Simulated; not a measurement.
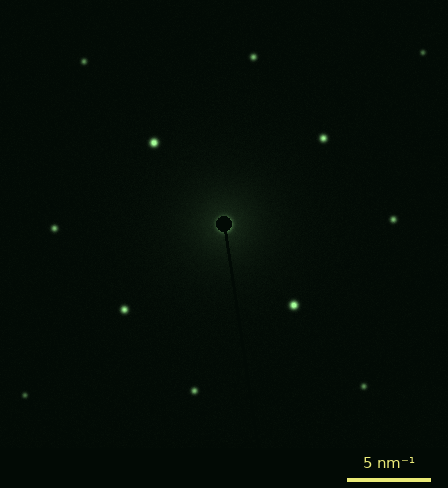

Kinematic zone-axis pattern, calculated for 200 keV electrons with B = 0.5 Å².

Phase: Be, space group Pm-3m (No. 221), a = 2.19 Å. Structure: the end point of a relaxation with the program, DFT, revPBE, plane waves (420 eV) with PAW, scalar-relativistic; the starting structure was generated, so it need not be a known form of this composition.

**Which low-index zone axis gives this pattern?**

The spots form a rectangular net whose two shortest vectors correspond to d = 1.55 Å and 1.26 Å, 90.0° apart. They index as 0 -1 1 and -1 1 1, so the zone axis is ±[211] (or an equivalent direction of <211>).

**List the strongest reflections.**

Strongest reflections with d > 0.80 Å, one of each family (|F|² from tabulated Gaussian fits of the electron scattering factors, times a small damping for the curvature of the Ewald sphere):

```csv
hkl,d (Å),I (strongest = 100)
0 1 -1,1.548,100
1 -1 -1,1.264,47
1 0 -2,0.979,17
```

Run time: the revPBE relaxation behind this took 1.6 s on 2 threads of Intel Xeon Platinum 8488C (Sapphire Rapids). The host was shared, so the time is rough. The program was a development build.
